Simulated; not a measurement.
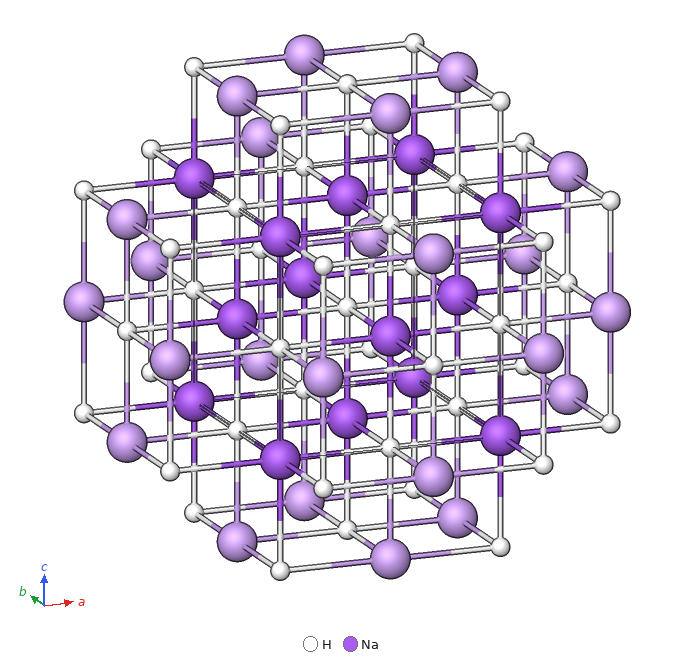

Crystal structure, ball-and-stick style, seen slightly off an axis. The drawn cell (a repeat of the simulation cell) is outlined; an atom on or near a face, edge or corner is repeated at each equivalent position. The bonded neighbours beyond the faces are included, in fainter colours.

NaH, a = 4.915 Å, b = 4.795 Å, c = 4.795 Å, α = 90.00°, β = 90.00°, γ = 90.00°. Strictly the space group is I4/mmm (No. 139, within 0.01 Å). It is a distorted form of a face-centred cubic structure, space group Fm-3m (No. 225) within 0.25 Å: rock salt (NaCl type). Provenance: a structure type filled with these elements by a generator (whether the compound takes this form wasn't checked). The cell was then strained or its atoms displaced on purpose. An electronic-structure calculation with the program was run on it.

This one geometry was computed with an electronic-structure code (DFT, plane waves, PAW) at three levels of theory: PBE, r2SCAN and HSE06. It was relaxed with r2SCAN and then strained.

Question: How does the band gap change with the level of theory?

Answer: PBE: a gap of 3.74 eV, indirect; r2SCAN: a gap of 4.34 eV, indirect; HSE06: a gap of 4.78 eV, indirect.

Question: Collect the results in a table.

Answer:
| level | cutoff (eV) | k-mesh of the run's cell | gap (eV) | pressure (GPa) |
| --- | --- | --- | --- | --- |
| PBE | 420 | 10×10×10 | 3.74 | 0.0 |
| r2SCAN | 500 | 10×10×10 | 4.34 | -0.6 |
| HSE06 | 420 | 6×6×6 | 4.78 | -0.4 |

Gaps are taken on the k-mesh, the band path or extra points of each run.

Wall-clock times with 2 atoms in the input: PBE single point, 0.68 s; r2SCAN single point, 1.7 s; HSE06 single point, 9.2 s. They ran on 4 threads of Arm Neoverse V1. Launch command: `dft run input.yaml --threads 4 --pin off --max-ram 4608MiB --backend cpu --events-out ev --progress --plain --runs-dir out`. Each time covers all that its run computed. The hosts were shared with other jobs. The program was a development build.
